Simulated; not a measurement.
# Band-structure calculation, with input and output: BiSb

System: BiSb (Fm-3m, 2 atoms in the cell).
Method: DFT, PBE, all-electron LAPW, scalar-relativistic, no spin polarisation.

Its volume is 0.68 times that of the source entry. It belongs to a series of runs on one base structure; here: volume scaled by 0.68, LAPW. Figures and captions count atoms from 1; the log counts them from 0 in places.

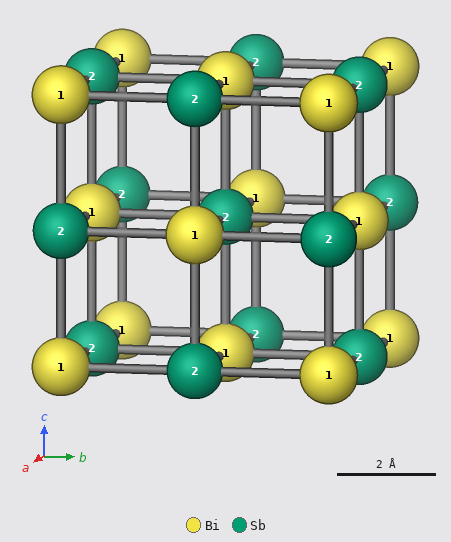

*The structure (ball-and-stick view of the cell 4 times as large as that of the calculation, set on its symmetry axes, seen slightly off an axis; atoms are numbered from 1 in the order of the input). An atom can appear more than once, as a periodic image.*

Near neighbours in the periodic cell (some may lie outside the picture): Bi has 6 Sb at 2.81 Å; Sb has 6 Bi at 2.81 Å.

**Summary**

```csv
quantity,value
outcome,converged
space group (tolerance 0.01 Å),Fm-3m (225)
electrons in bands,60
free energy,−762071.9293 eV
Fermi energy,21.495 eV
pressure,47.47 GPa
electronic character,metal
largest force (length of the vector),under 0.001 eV/Å
hardware,"1 thread of Arm Neoverse V1, 112 GiB of memory available, shared host"
wall time,39 s
peak memory,0.43 GiB
```

**Notes**

Spin–orbit coupling is left out, which matters for Bi. The cell is under a pressure of 47 GPa at this level, so it is not at its volume of zero pressure.

**Input file**
```yaml
crystal:
  lattice:
    - [0.0, 2.8120039744, 2.8120039744]
    - [2.8120039744, 0.0, 2.8120039744]
    - [2.8120039744, 2.8120039744, 0.0]
  atoms:
    - { symbol: Bi, position: [0.0, 0.0, 0.0] }
    - { symbol: Sb, position: [0.5, 0.5, 0.5] }
kpoints:
  mp_grid: { grid: [11, 11, 11] }
  band_path:
    path:
      - [0.0, 0.0, 0.0]
      - [0.5, 0.0, 0.5]
      - [0.625, 0.25, 0.625]
      - [0.375, 0.375, 0.75]
      - [0.0, 0.0, 0.0]
      - [0.5, 0.5, 0.5]
      - [0.5, 0.25, 0.75]
      - [0.5, 0.0, 0.5]
    npoints: 8
scf:
  occupations: { method: fermi_dirac, width: 0.1 }
hamiltonian:
  xc: pbe
  pseudopotentials: { kind: all_electron, lapw: { basis_error: 0.001 } }
output:
  forces: true
  stress: true
  eigenvalues: true
  populations: true
  dos: { projected: true, de: 0.2, e_range: [-14, 8] }
```

Command:
```bash
dft run input.yaml --threads 1 --pin off --max-ram 2048MiB --backend cpu --events-out ev --progress --plain --runs-dir out
```

**What the program printed**
```
Bi: projections on atomic orbitals take those of the free atom 1s2 2s2 2p6 3s2 3p6 3d10 4s2 4p6 4d10 4f14 5s2 5p6 5d10 6s2 6p3, of charge +0.00 (hamiltonian.pseudopotentials.projection_atoms)
Sb: projections on atomic orbitals take those of the free atom 1s2 2s2 2p6 3s2 3p6 3d10 4s2 4p6 4d10 5s2 5p3, of charge +0.00 (hamiltonian.pseudopotentials.projection_atoms)
LAPW: plane waves up to 8.227 Å⁻¹, error target 1.0e-3 eV per atom; small_component_spin mean_spin; Sb in spheres of 1.391 Å, 23 of its electrons in bands, Dirac shells []; Bi in spheres of 1.421 Å, 37 of its electrons in bands, Dirac shells [] (how accurate: hamiltonian.pseudopotentials.lapw.basis_error, Limitations)
Engine: dft, aarch64-unknown-linux-gnu
Pseudopotentials: kind: all_electron
Pseudopotential: Bi, LAPW, valence charge 37, lapw/all_electron/scalar/gaussian/Bi, Koelling and Harmon's equation, gaussian nucleus
Pseudopotential: Sb, LAPW, valence charge 23, lapw/all_electron/scalar/gaussian/Sb, Koelling and Harmon's equation, gaussian nucleus
Functional definition: PBE
  parameter kappa = 0.804
  parameter beta = 0.06672455060314922
  exchange = pbe_x(kappa = kappa, mu = beta*pi^2/3)
  correlation = pbe_c(beta = beta)
Crystal: 2 atoms, lattice volume = 44.471 Å³
Basis set: ecut = 257.87884028942364 eV, 411 PW (Γ), exchange–correlation at level 2
Bands: 36, of which v1, the nominal top of the filled ones, is band 30 counted from 1 (29 counted from 0)
Symmetry: 48 space group operations
Space group: Fm-3m (ITA 225), of the structure as read, at distance tolerance 3.5e-5 Å
k-points: 56 of 1331
Non-local potential: Bi, projectors of the file, none
Non-local potential: Sb, projectors of the file, none
Initial density: superposition of atomic densities (chi_scale 0.1, normalization cell, long waves kept (reshape's long-wave potential 0.00 eV rms))
Initial wavefunctions: plane waves of lowest kinetic energy (no species holds an atomic orbital)
Functional: x = pbe(κ = 0.804, μ = 0.2195149727645171), c = pbe(β = 0.06672455060314922)
iter 1 solved again at ethr=2.22e-4 eV; its pass at ethr=1.00e-1 eV (dr2=1.33e-1 eV) is discarded
SCF iter   1: F=—  HF=-762071.952159 eV  |F-HF|=—  |Δ(HF+E_count)|=         —  Δρ=1.60e-2  dr2=1.33e-1  ethr=2.22e-4  ⟨swp⟩=3.0  Hψ=12775  notcnv=0
preconditioner: auto → Kerker (q_TF=auto, 2.868 Å⁻¹)  [metal: Δε(μ)=0.137 eV  Ē_g=25.548 eV  σ=0.100 eV  W_gap=0.32  n_scr=14 (ndim 8)  ℏωp=30.5 eV  f_vac=0.000  D(μ)=0.58/eV (n_scr^D=0)]
SCF iter   2: F=—  HF=-762071.937651 eV  |F-HF|=—  |Δ(HF+E_count)|=   1.45e-2  Δρ=1.14e-2  dr2=7.52e-2  ethr=2.22e-4  ⟨swp⟩=2.0  Hψ=5775  notcnv=0
SCF iter   3: F=—  HF=-762071.932267 eV  |F-HF|=—  |Δ(HF+E_count)|=   5.38e-3  Δρ=4.64e-3  dr2=1.55e-2  ethr=1.25e-4  ⟨swp⟩=2.0  Hψ=5764  notcnv=0
SCF iter   4: F=—  HF=-762071.929624 eV  |F-HF|=—  |Δ(HF+E_count)|=   2.64e-3  Δρ=1.90e-3  dr2=2.78e-3  ethr=2.59e-5  ⟨swp⟩=2.0  Hψ=5768  notcnv=0
SCF iter   5: F=—  HF=-762071.929264 eV  |F-HF|=—  |Δ(HF+E_count)|=   3.61e-4  Δρ=7.38e-4  dr2=2.88e-4  ethr=4.64e-6  ⟨swp⟩=2.0  Hψ=5767  notcnv=0
SCF iter   6: F=—  HF=-762071.929216 eV  |F-HF|=—  |Δ(HF+E_count)|=   4.75e-5  Δρ=4.37e-4  dr2=8.15e-5  ethr=4.80e-7  ⟨swp⟩=2.0  Hψ=5769  notcnv=0
SCF iter   7: F=—  HF=-762071.929259 eV  |F-HF|=—  |Δ(HF+E_count)|=   4.34e-5  Δρ=1.28e-4  dr2=8.15e-6  ethr=1.36e-7  ⟨swp⟩=3.0  Hψ=5923  notcnv=0
SCF iter   8: F=—  HF=-762071.929258 eV  |F-HF|=—  |Δ(HF+E_count)|=   1.57e-6  Δρ=3.74e-5  dr2=1.12e-6  ethr=1.36e-8  ⟨swp⟩=3.0  Hψ=6044  notcnv=0
SCF iter   9: F=—  HF=-762071.929258 eV  |F-HF|=—  |Δ(HF+E_count)|=   2.52e-7  Δρ=1.99e-5  dr2=2.85e-7  ethr=1.87e-9  ⟨swp⟩=2.0  Hψ=5768  notcnv=0
iter 10 solved again at ethr=1.98e-11 eV; its pass at ethr=4.74e-10 eV (dr2=1.19e-8 eV) is discarded
SCF iter  10: F=-762071.929258 eV  HF=-762071.929258 eV  |F-HF|=3.03e-9  |Δ(HF+E_count)|=   3.07e-8  Δρ=4.33e-6  dr2=1.19e-8  ethr=1.98e-11  ⟨swp⟩=2.0  Hψ=9931  notcnv=0
SCF 1 converged in 10 iterations: F = -762071.929258 eV  dr2 = 1.19e-8
```

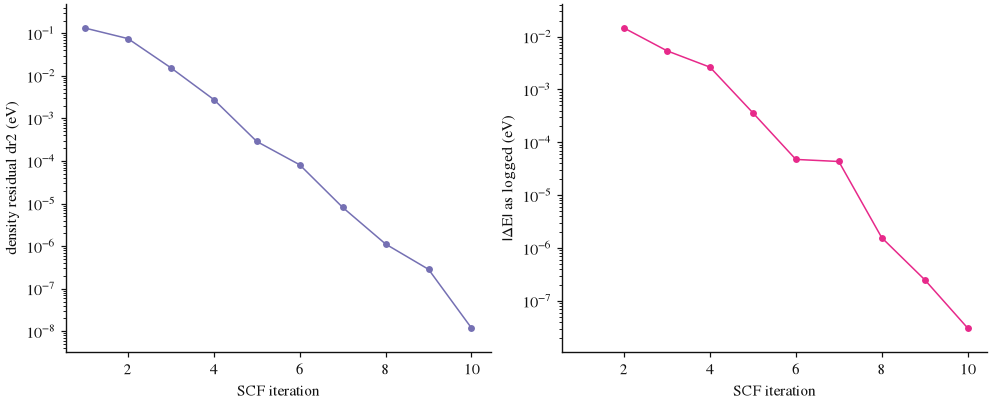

*Convergence of the self-consistent field: density residual dr2 and size of the energy change against the SCF iteration.*

The residual falls at every step.

```
NSCF: frozen V_eff on 57 k-points
SCF converged after 10 iterations
Free energy (F): -762071.929258 eV
Harris-Foulkes:  -762071.929258 eV  (|F-HF|=3.03e-9)
Internal energy: -762071.908425 eV  (E = F + TS)
E sigma→0 (E₀):  -762071.918841 eV
Entropy (-TS):   -0.020833 eV (-10.416 meV/atom)
Fermi energy:    21.494511 eV
--- Per-component energies (eV) ---
  E_band       = -3129.449796
  E_kinetic    = 863942.306011
  E_xc         = -15457.031626
  E_electrostatic = -1610557.182810  (all electrons and nuclei)
  E_smearing   = -0.020833  (= −TS)
  E_closure    = 0.000000  (closes the sum)
  E_atoms      = -762066.171383  (free atoms, spherical and without spin; not in F)
  Σ components = -762071.929258   (vs F -762071.929258, Δ=0.00e0)
  Basis errors (estimates in eV, not in F): energy 3.4e-4 per atom: plane waves 3.2e-4 (1.7e-4 summed), levels above the bands 4.0e-26, relativity 5.4e-8, radial functions 2.0e-5, core shells 3.9e-7; eigenvalues (radial functions only) 2.0e-6; not estimated: angular momenta, meshes, grids; target (lapw.basis_error) 1.0e-3; muffin-tin radii Sb 1.391 Å, Bi 1.421 Å
--- Forces (eV/Å), atoms counted from 1 ---
  atom   1  Bi     0.00000000    -0.00000000    -0.00000000
  atom   2  Sb    -0.00000000     0.00000000    -0.00000000
  max |Σ_I F_I| component: 9.20e-31 eV/Å
--- Stress (GPa, compression-positive) ---
       47.467443      -0.000000       0.000000
       -0.000000      47.467443       0.000000
        0.000000       0.000000      47.467443
  P = ⅓ Tr σ = 47.4674 GPa (474.674 kbar)
--- Band table (eV; the first three rows and the last of 56) ---
  k-point 0: bands = ["-132.3068", "-127.3611", "-127.3579", "-127.3579", "-127.3579", "-127.3553", "-127.3553", "-127.3553", "-123.2299", "-76.2141", "-76.2141", "-76.2141", "-70.5907", "-70.5907", "-70.5907", "-8.1578", "-8.1578", "-8.0974", "-8.0974", "-8.0974", "-2.0914", "-2.0914", "-2.0857", "-2.0857", "-2.0857", "5.3235", "17.8510", "19.1501", "19.1501", "19.1501", "25.4894", "25.4894", "25.4894", "26.3119", "26.3119", "26.3119"]
  k-point 1: bands = ["-132.3068", "-127.3611", "-127.3579", "-127.3579", "-127.3579", "-127.3553", "-127.3553", "-127.3553", "-123.2299", "-76.2141", "-76.2141", "-76.2141", "-70.5908", "-70.5907", "-70.5907", "-8.1557", "-8.1557", "-8.0968", "-8.0963", "-8.0963", "-2.0976", "-2.0976", "-2.0861", "-2.0837", "-2.0837", "5.4451", "16.6142", "19.1793", "19.1793", "20.0929", "24.9681", "24.9681", "25.0226", "25.7517", "26.5199", "26.5199"]
  k-point 2: bands = ["-132.3068", "-127.3611", "-127.3579", "-127.3579", "-127.3579", "-127.3553", "-127.3553", "-127.3553", "-123.2299", "-76.2141", "-76.2141", "-76.2141", "-70.5908", "-70.5908", "-70.5908", "-8.1501", "-8.1501", "-8.0950", "-8.0931", "-8.0931", "-2.1151", "-2.1151", "-2.0872", "-2.0777", "-2.0777", "5.8093", "14.8212", "19.2795", "19.2795", "20.9499", "23.9159", "23.9159", "24.1280", "25.8956", "27.1104", "27.1104"]
  k-point 55: bands = ["-132.3068", "-127.3611", "-127.3579", "-127.3579", "-127.3579", "-127.3553", "-127.3553", "-127.3553", "-123.2299", "-76.2142", "-76.2141", "-76.2141", "-70.5909", "-70.5909", "-70.5908", "-8.1510", "-8.1345", "-8.0902", "-8.0860", "-8.0741", "-2.1959", "-2.1314", "-2.0802", "-2.0703", "-2.0356", "9.4838", "11.1848", "14.3433", "14.9886", "21.0929", "22.7823", "25.9855", "26.8796", "29.6195", "30.5712", "32.3490"]
--- Löwdin populations: 2 sites ---
  site symbol       q [e]
     0     Bi     82.8794
     1     Sb     51.0265
  spilling = 0.000702 (of n_electrons = 134.000000)
```

**File dos.tsv**
```
# E-E_F[eV]	g_bin_mean(E)[states/eV]	N(E)
# format = dft-dos/2
# fermi_ev = 21.494511
# fermi_mp_grid = 11 11 11
# fermi_mp_shift = 0 0 0
# tetrahedron_fermi_ev = 21.516782
# g_bin_mean(E): the states in a bin one row spacing wide, centred on E, divided by that spacing. States that the method places at a single energy (under output.dos.method: tetrahedron, those of a tetrahedron whose four corners have one energy) are counted whole in the row whose bin holds that energy (on the edge of two bins, in the lower row). The sum of g_bin_mean over a run of rows, times the row spacing, is the number of states from half a spacing under the first of them to half a spacing over the last (a plain sum, not the trapezoid rule).
-14.000000	4.660257e-1	5.062203e1
-13.800000	5.027816e-1	5.071867e1
-13.600000	5.490047e-1	5.082364e1
-13.400000	6.135989e-1	5.093910e1
-13.200000	7.362212e-1	5.107289e1
-13.000000	8.709656e-1	5.123979e1
-12.800000	8.093830e-1	5.140510e1
-12.600000	8.973916e-1	5.157103e1
-12.400000	9.746261e-1	5.176952e1
-12.200000	6.276213e-1	5.194556e1
-12.000000	7.117188e-2	5.200000e1
-11.800000	0.000000e0	5.200000e1
-11.600000	7.474880e-2	5.200183e1
-11.400000	1.789687e-1	5.202986e1
-11.200000	3.478491e-1	5.208040e1
-11.000000	4.204727e-1	5.215997e1
-10.800000	5.788529e-1	5.225625e1
-10.600000	8.306868e-1	5.239674e1
-10.400000	9.334430e-1	5.258898e1
-10.200000	7.295657e-1	5.275077e1
-10.000000	6.134231e-1	5.288190e1
-9.800000	5.728839e-1	5.299954e1
-9.600000	5.281179e-1	5.311008e1
-9.400000	4.886451e-1	5.321157e1
-9.200000	4.456379e-1	5.330545e1
-9.000000	4.094088e-1	5.339030e1
-8.800000	3.923818e-1	5.346973e1
-8.600000	4.019257e-1	5.354933e1
-8.400000	3.438388e-1	5.362604e1
-8.200000	2.688583e-1	5.368663e1
-8.000000	2.585243e-1	5.373624e1
-7.800000	3.541508e-1	5.379518e1
-7.600000	3.910038e-1	5.387183e1
-7.400000	4.089758e-1	5.395285e1
-7.200000	4.975078e-1	5.403885e1
-7.000000	5.002392e-1	5.414464e1
-6.800000	4.812142e-1	5.424230e1
-6.600000	4.996030e-1	5.433891e1
-6.400000	6.215946e-1	5.445220e1
-6.200000	6.195301e-1	5.457653e1
-6.000000	6.472729e-1	5.470150e1
-5.800000	7.168188e-1	5.483854e1
-5.600000	7.695766e-1	5.498693e1
-5.400000	8.779242e-1	5.515143e1
-5.200000	9.927623e-1	5.533537e1
-5.000000	1.047223e0	5.554247e1
-4.800000	9.941840e-1	5.574837e1
-4.600000	9.850882e-1	5.594632e1
-4.400000	9.709516e-1	5.614185e1
-4.200000	9.684991e-1	5.633607e1
-4.000000	9.534784e-1	5.652815e1
-3.800000	9.512192e-1	5.671751e1
-3.600000	9.603937e-1	5.690964e1
-3.400000	9.428488e-1	5.710050e1
-3.200000	9.331562e-1	5.728749e1
-3.000000	9.401771e-1	5.747358e1
-2.800000	9.444162e-1	5.766419e1
-2.600000	9.307067e-1	5.785004e1
-2.400000	9.776149e-1	5.804050e1
-2.200000	9.217278e-1	5.823184e1
-2.000000	9.128247e-1	5.841505e1
-1.800000	8.981568e-1	5.859662e1
-1.600000	8.706103e-1	5.877336e1
-1.400000	8.847611e-1	5.894726e1
-1.200000	9.633986e-1	5.913034e1
-1.000000	1.058839e0	5.933451e1
-0.800000	9.966098e-1	5.954521e1
-0.600000	7.085292e-1	5.972009e1
-0.400000	5.417910e-1	5.983912e1
-0.200000	3.659598e-1	5.993014e1
0.000000	2.869562e-1	5.999369e1
0.200000	3.368731e-1	6.005217e1
0.400000	4.960124e-1	6.013297e1
0.600000	6.528283e-1	6.025061e1
0.800000	7.471436e-1	6.038931e1
1.000000	8.935416e-1	6.055273e1
1.200000	9.790976e-1	6.074350e1
1.400000	1.012862e0	6.094220e1
1.600000	1.046119e0	6.114974e1
1.800000	1.067920e0	6.135991e1
2.000000	1.126425e0	6.157844e1
2.200000	1.226939e0	6.181328e1
2.400000	1.307953e0	6.206764e1
2.600000	1.378236e0	6.233760e1
2.800000	1.014865e0	6.258059e1
3.000000	9.634881e-1	6.277480e1
3.200000	9.857150e-1	6.296978e1
3.400000	9.897980e-1	6.316669e1
3.600000	1.116077e0	6.337287e1
3.800000	1.295960e0	6.361601e1
4.000000	1.352878e0	6.388123e1
4.200000	1.566425e0	6.417218e1
4.400000	1.493583e0	6.448582e1
4.600000	1.364141e0	6.477719e1
4.800000	1.041619e0	6.501178e1
5.000000	1.066854e0	6.521599e1
5.200000	1.096804e0	6.543695e1
5.400000	1.134005e0	6.565628e1
5.600000	1.273536e0	6.589572e1
5.800000	1.389663e0	6.616369e1
6.000000	1.418620e0	6.644628e1
6.200000	1.398716e0	6.672603e1
6.400000	1.539829e0	6.701865e1
6.600000	1.482018e0	6.733107e1
6.800000	1.141927e0	6.759542e1
7.000000	1.024215e0	6.780313e1
7.200000	9.923494e-1	6.800697e1
7.400000	9.867359e-1	6.820277e1
7.600000	1.079522e0	6.840648e1
7.800000	1.171447e0	6.863291e1
8.000000	1.280449e0	6.887738e1
```

**File populations.tsv**
```
# site	symbol	l	j	q
# orbitals = lowdin
# n_electrons = 134.000000
# spilling = 0.000702
# projection_atom_Bi: 1s2 2s2 2p6 3s2 3p6 3d10 4s2 4p6 4d10 4f14 5s2 5p6 5d10 6s2 6p3
# projection_atom_Sb: 1s2 2s2 2p6 3s2 3p6 3d10 4s2 4p6 4d10 5s2 5p3
0	Bi	0_1S	-	2.000000
0	Bi	0_2S	-	1.999995
0	Bi	0_3S	-	1.999936
0	Bi	0_4S	-	1.999401
0	Bi	0_5S	-	1.993187
0	Bi	0_6S	-	1.762132
0	Bi	1_2P	-	6.000000
0	Bi	1_3P	-	5.999998
0	Bi	1_4P	-	5.999901
0	Bi	1_5P	-	5.992622
0	Bi	1_6P	-	3.142695
0	Bi	2_3D	-	10.000000
0	Bi	2_4D	-	9.999997
0	Bi	2_5D	-	9.989523
0	Bi	3_4F	-	13.999998
1	Sb	0_1S	-	1.999999
1	Sb	0_2S	-	1.999954
1	Sb	0_3S	-	1.999305
1	Sb	0_4S	-	1.990819
1	Sb	0_5S	-	1.645549
1	Sb	1_2P	-	6.000000
1	Sb	1_3P	-	5.999945
1	Sb	1_4P	-	5.994458
1	Sb	1_5P	-	3.401674
1	Sb	2_3D	-	9.999999
1	Sb	2_4D	-	9.994783
```

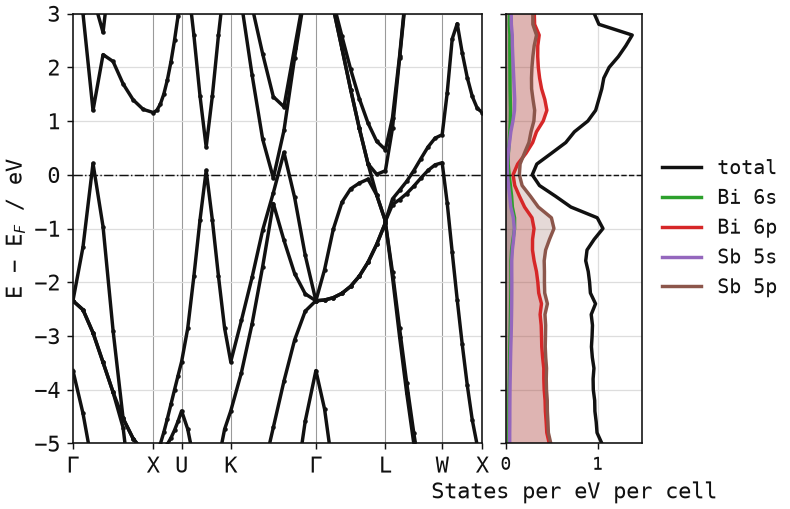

*Band structure along Γ–X–U–K–Γ–L–W–X and density of states (projected on atomic shells), with energies from the Fermi level.*

Bands cross the Fermi level: a metal at this level of theory.
